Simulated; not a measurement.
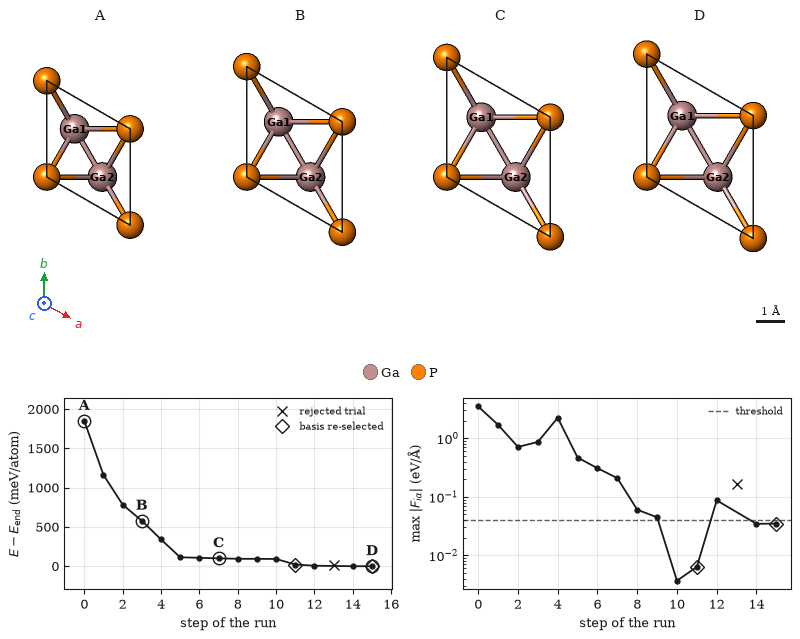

Frames of a relaxation of a crystal of GaP (a generated structure, set up in P6/mmm) (coarse preliminary run), marked on the history of the run. A ball-and-stick model of the cell of the calculation, seen along the c axis.

Computed with DFT PBE, scalar-relativistic, plane waves, PAW. Set-up: plane-wave cutoff 420 eV; k-point mesh 6 × 6 × 4; occupations gaussian; smearing width 0.1 eV; no spin polarisation; cell and atoms relaxed; force threshold 0.04 eV/Å; at most 70 steps.

### Describe the path.

The largest moves relative to the cell, 0.029 Å, are those of P atoms. Ga stays in place. The volume changes by +27.0 %, with a = b 3.489 → 4.455 Å (+27.7 %), c 7.403 → 5.766 Å (−22.1 %). Among the contacts that change: P–P 2.847 → 2.275 Å, Ga–Ga 2.014 → 2.572 Å, Ga–P 2.467 → 2.812 Å. Bond angles that change, for instance: Ga–P–Ga 109.5° → 132.3°, Ga–P–Ga 90.0° → 104.7°. The space group stays P6/mmm (No. 191). The energy falls by 1849 meV per atom in 12 accepted moves (15 points after the start). The largest force component goes from 3.5 to 0.035 eV/Å. The pressure goes from 51.32 to −0.08 GPa. The line search rejected the trial step at point 13 of the run, counted from 0. At 2 points the geometry stayed and the basis and grid were re-selected for the new cell (energy shift of 70.7 meV per atom at most each time). Energy changes below include the shifts from bases selected anew. From step 0 to 3: P atoms move most (0.08 Å), volume +30.4 %, energy −1271 meV per atom. From step 3 to 7: P atoms move most (0.16 Å), volume +0.8 %, energy −479 meV per atom. From step 7 to 15: P atoms move most (0.11 Å), volume −3.3 %, energy −100 meV per atom.

```json
{"step": "0", "E − E(0), meV/atom": "0.00", "largest force component, eV/Å": "3.5083", "pressure, GPa": "51.32", "volume, Å³/atom": "19.510", "note": ""}
{"step": "1", "E − E(0), meV/atom": "-687.24", "largest force component, eV/Å": "1.7021", "pressure, GPa": "28.11", "volume, Å³/atom": "21.575", "note": ""}
{"step": "2", "E − E(0), meV/atom": "-1065.10", "largest force component, eV/Å": "0.7142", "pressure, GPa": "13.75", "volume, Å³/atom": "23.686", "note": ""}
{"step": "3", "E − E(0), meV/atom": "-1270.54", "largest force component, eV/Å": "0.8676", "pressure, GPa": "5.64", "volume, Å³/atom": "25.438", "note": ""}
{"step": "4", "E − E(0), meV/atom": "-1508.27", "largest force component, eV/Å": "2.2484", "pressure, GPa": "1.24", "volume, Å³/atom": "26.863", "note": ""}
{"step": "5", "E − E(0), meV/atom": "-1735.92", "largest force component, eV/Å": "0.4703", "pressure, GPa": "-1.72", "volume, Å³/atom": "28.050", "note": ""}
{"step": "6", "E − E(0), meV/atom": "-1741.95", "largest force component, eV/Å": "0.3091", "pressure, GPa": "-1.09", "volume, Å³/atom": "27.169", "note": ""}
{"step": "7", "E − E(0), meV/atom": "-1749.21", "largest force component, eV/Å": "0.2091", "pressure, GPa": "-0.09", "volume, Å³/atom": "25.632", "note": ""}
{"step": "8", "E − E(0), meV/atom": "-1754.55", "largest force component, eV/Å": "0.0603", "pressure, GPa": "0.59", "volume, Å³/atom": "24.002", "note": ""}
{"step": "9", "E − E(0), meV/atom": "-1755.64", "largest force component, eV/Å": "0.0448", "pressure, GPa": "0.43", "volume, Å³/atom": "23.715", "note": ""}
{"step": "10", "E − E(0), meV/atom": "-1756.84", "largest force component, eV/Å": "0.0037", "pressure, GPa": "0.17", "volume, Å³/atom": "23.241", "note": ""}
{"step": "11", "E − E(0), meV/atom": "-1827.54", "largest force component, eV/Å": "0.0064", "pressure, GPa": "3.85", "volume, Å³/atom": "23.241", "note": "same geometry, new basis"}
{"step": "12", "E − E(0), meV/atom": "-1842.73", "largest force component, eV/Å": "0.0871", "pressure, GPa": "2.11", "volume, Å³/atom": "23.694", "note": ""}
{"step": "13", "E − E(0), meV/atom": "-1835.16", "largest force component, eV/Å": "0.1681", "pressure, GPa": "-2.17", "volume, Å³/atom": "25.810", "note": "rejected"}
{"step": "14", "E − E(0), meV/atom": "-1849.01", "largest force component, eV/Å": "0.0347", "pressure, GPa": "-0.06", "volume, Å³/atom": "24.776", "note": ""}
{"step": "15", "E − E(0), meV/atom": "-1849.37", "largest force component, eV/Å": "0.0349", "pressure, GPa": "-0.08", "volume, Å³/atom": "24.776", "note": "same geometry, new basis"}
```

Time and hardware: the PBE cell relaxation behind this (4 atoms in its input) needed 1.8 min (wall time) on one thread of AMD EPYC (Zen 3), with a peak memory of 0.4 GiB. Launch command: `dft run input.yaml --threads 1 --pin off --max-ram 2560MiB --backend cpu --events-out ev --progress --plain --runs-dir out`. The host was shared with other jobs. The program was a development build.
